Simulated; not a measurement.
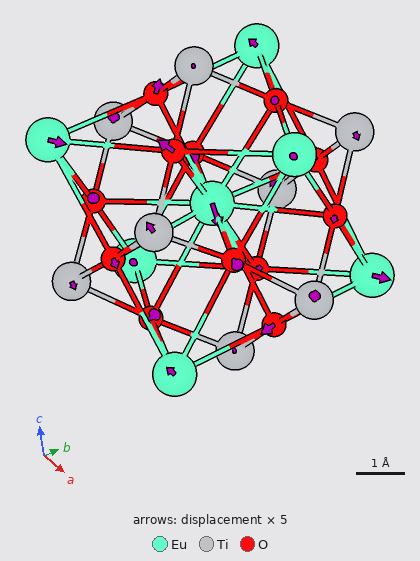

This is a relaxation of a crystal of EuTiO3 (a generated structure, set up in P1). The starting structure is drawn; purple arrows show the displacements, magnified 5 times.

The picture is a ball-and-stick view of the atoms within 4.2 Å of the atom that moves most (axes of the cell of the calculation), seen slightly off an axis.

Theory: DFT PBEsol+U, scalar-relativistic, plane waves, PAW. Set-up: plane-wave cutoff 420 eV; k-point mesh 3 × 3 × 3; occupations gaussian; smearing width 0.02 eV; U Eu 6.0, Ti 3.0 eV; collinear spin; atoms relaxed in a fixed cell; force threshold 0.03 eV/Å; at most 25 steps.

What did the optimiser do to the structure, and how much energy did it gain?

An Eu atom moves most: 0.12 Å along [1 0 −2]. By element the largest moves are Eu 0.12 Å, O 0.11 Å, Ti 0.07 Å. The lattice vectors keep their values. Near-neighbour distances that change, for instance: Eu–O 2.604 → 2.769 Å, Eu–O 2.838 → 2.681 Å, Eu–O 2.702 → 2.852 Å, Eu–O 2.799 → 2.681 Å. Among the angles between lasting bonds that change: Eu–O–Ti 85.1° → 90.5°, O–Ti–O 95.3° → 90.0°, Ti–O–Ti 179.5° → 174.3°. Within 0.06 Å the space group is P1 at the start and Im-3 at the end; at a tighter tolerance small leftover displacements or strains of the cell lower it. Over 3 accepted moves (4 points after the start) the energy falls by 0.332 eV per cell of the calculation. Largest force component: 1.2 eV/Å at the start, 0.0051 eV/Å at the end. 1 step only repeated the SCF at the same geometry. The run took 2 min on 8 threads of Intel(R) Xeon(R) Platinum 8259CL CPU @ 2.50GHz (Skylake/Cascade Lake) (shared host), peak memory 2.1 GiB.
